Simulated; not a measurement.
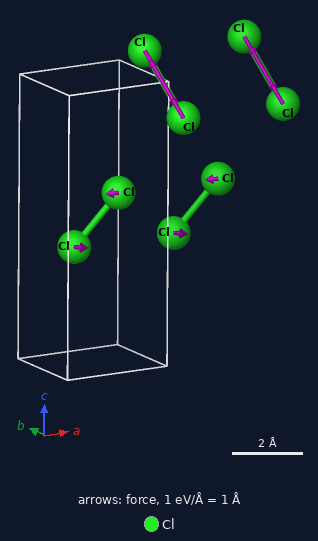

Starting geometry of solid Cl (a generated structure, set up in P1) with the computed forces as purple arrows. Style: ball-and-stick. Shown: the cell of the calculation, repeated 2 × 1 × 1 with one cell outlined, slightly off an axis.

The start is a swapped structure.

Level of theory: DFT, PAW plane waves, PBE, spin-orbit.

The input:
```yaml
crystal:
  lattice:
    - [3.16344401, 2.20752544, 0.03820983]
    - [3.12650672, -2.15353454, 0.03055183]
    - [-0.08993865, -0.01464014, -8.29373725]
  atoms:
    - { symbol: Cl, position: [0.100157, 0.897582, 0.874903] }
    - { symbol: Cl, position: [0.364313, 0.610456, 0.40384] }
    - { symbol: Cl, position: [0.862767, 0.211523, 0.099443] }
    - { symbol: Cl, position: [0.677806, 0.351926, 0.598674] }
kpoints:
  mp_grid: { grid: [5, 5, 2], shift: [0.5, 0.5, 0.0] }
magnetization:
  noncollinear: true
  spin_orbit: true
scf:
  occupations: { method: fermi_dirac }
  lower_state_search: "off"
hamiltonian:
  pseudopotentials: { kind: paw_fr }
  xc: pbe
basis:
  ecutwfc: 420
  fft_grid_basis: typed
relax:
  max_steps: 40
output:
  forces: true
  stress: true
  eigenvalues: true
  bader: true
  populations: true
  elf: true
  write_potential: true
  volumetric_format: npy
  dos:
    e_range: [-12, 8]
    de: 0.05
    projected: { site_lists: { Cl: [Cl] } }
    method: { smearing: { sigma: 0.1, scheme: gaussian } }
checkpoint:
  read: saved_state
```

Run as
```bash
dft run input.yaml --threads 2 --pin off --max-ram 3584MiB --backend cpu --events-out ev --progress --plain --runs-dir out
```

Is this structure relaxed? If not, where do the atoms go?

It isn't relaxed: the largest force vector, on Cl1, is 1.96 eV/Å. The final displacements follow the starting forces only in part (cosine between the two patterns 0.51). Cl2 moves most: 0.30 Å roughly along [3 −1 −1]. The cell stays as it was. Some distances before and after: Cl1–Cl3 2.227 → 2.029 Å, Cl2–Cl4 2.044 → 2.029 Å. The space group stays P1 (No. 1). After 6 accepted moves (7 points after the start) the energy has fallen by 78.3 meV per atom. The largest force component goes from 1.6 to 0.0033 eV/Å. 1 step only repeated the SCF at the same geometry.

Run time: the run behind this (4 atoms in its input) took 4 min of wall time on 2 threads (processor not recorded). The program was a development build.
